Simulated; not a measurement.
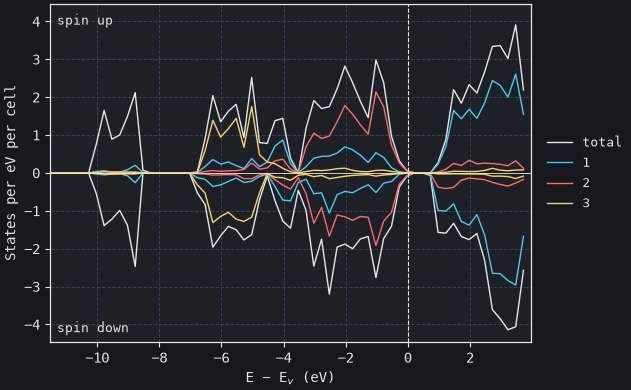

Density of states. Energies are counted from the top of the valence band. The partial curves are projected on Löwdin-orthogonalised atomic shells. Spin-down states are drawn negative.

The material is Na₂Ti₂Sb₂O, space group P1, 7 atoms in the cell; a = 4.28 Å, b = 4.27 Å, c = 8.45 Å, α = 75.37°, β = 80.90°, γ = 90.59°.

Computed with an electronic-structure code: DFT with r2SCAN, PAW plane waves, Ueff = 4.95 eV on Ti d, spin-polarised, 4×4×3 k mesh, 500 eV cutoff, Fermi-Dirac smearing of 0.036 eV.

**The numbered curves are projections. Which is which? The candidates: O 2p, Sb 5p, Ti 3d.**

1 is Ti 3d; 2 is Sb 5p; 3 is O 2p.

**Is there a gap at the Fermi level, and how wide?**

There is a gap; over the k points computed it is 0.75 eV.

This magnetic state lies 7 meV an atom above the lowest one found. The atoms aren't at rest in this cell (largest force 2.3 eV/Å), so the relaxed material can differ. The cell is at 7 GPa in this functional. Spin-orbit coupling is left out, which matters for Sb.

Cost: the run behind this (7 atoms in its input) took 2.8 min of wall time on one thread (processor not recorded). The program was a development build.
